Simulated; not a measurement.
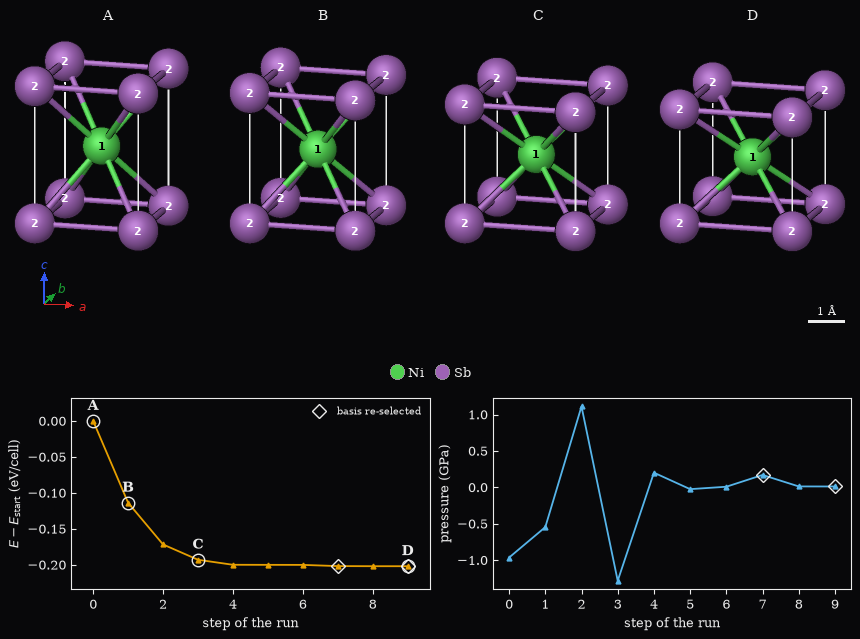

Frames of a relaxation of crystalline NiSb (built on the CuAu (L1_0)_123 type), marked on the history of the run. Style: ball-and-stick. Shown: the cell of the calculation, slightly off an axis.

Case: CuAu (L1_0) type (P4/mmm, No. 123).

Computed with DFT PBE, scalar-relativistic, plane waves, PAW.

The input:
```yaml
crystal:
  lattice:
    - [2.9998125444, 0.0, 0.0]
    - [0.0, 2.9998125444, 0.0]
    - [0.0, 0.0, 3.9318971564]
  atoms:
    - { symbol: Ni, position: [0.5, 0.5, 0.5] }
    - { symbol: Sb, position: [0.0, 0.0, 0.0] }
basis:
  ecutwfc: 420
kpoints:
  mp_grid: { grid: [18, 18, 14] }
hamiltonian:
  xc: pbe
scf:
  occupations: { method: gaussian, width: 0.1 }
output:
  forces: true
  stress: true
  eigenvalues: true
relax:
  adjacent_minimum: "off"
  f_tol: 0.01
  max_steps: 80
  cell: { stress_tol: 0.05 }
```

Command:
```bash
dft run input.yaml --threads 1 --pin off --max-ram 2560MiB --backend cpu --events-out ev --progress --plain --runs-dir out
```

Describe the path.

The atoms keep their places relative to the cell (all moves are under 0.005 Å). Cell: a = b 3.000 → 3.262 Å (+8.8 %), c 3.932 → 3.266 Å (−16.9 %). Volume −1.8 %. Among the contacts that change: Sb2–Sb2 3.000 → 3.262 Å, Ni1–Ni1 3.000 → 3.262 Å, Ni1–Sb2 2.892 → 2.826 Å. The space group (tolerance 0.01 Å) goes from P4/mmm (No. 123) to Pm-3m (No. 221). After 7 accepted moves (9 points after the start) the energy has fallen by 0.202 eV per cell of the calculation. All forces vanish by symmetry, so only the cell relaxes. Pressure: −0.96 GPa at the start and 0.01 GPa at the end. The SCF was repeated twice at an unchanged geometry on a basis and grid sized afresh for the cell, which shifted the energy by 1.7 meV per cell of the calculation at most. Energy changes below include the shifts from bases selected anew. From step 0 to 1: volume −1.0 %, energy −0.114 eV per cell of the calculation. From step 1 to 3: volume +0.4 %, energy −79.3 meV per cell of the calculation. From step 3 to 9: volume −1.2 %, energy −9.0 meV per cell of the calculation.

```tsv
step	E − E(0), meV/atom	pressure, GPa	volume, Å³/atom	note
0	0.00	-0.96	17.691	
1	-56.86	-0.55	17.510	
2	-85.85	1.11	17.202	
3	-96.49	-1.28	17.583	
4	-99.98	0.20	17.324	
5	-100.03	-0.02	17.354	
6	-100.06	0.01	17.351	
7	-100.89	0.17	17.351	same geometry, new basis
8	-100.98	0.01	17.377	
9	-100.99	0.01	17.377	same geometry, new basis
```

The PBE cell relaxation behind this (2 atoms in its input) took 3.5 min of wall time on one thread of Arm Neoverse V1, with a peak memory of 0.56 GiB. The host was shared, and the program was a development build.
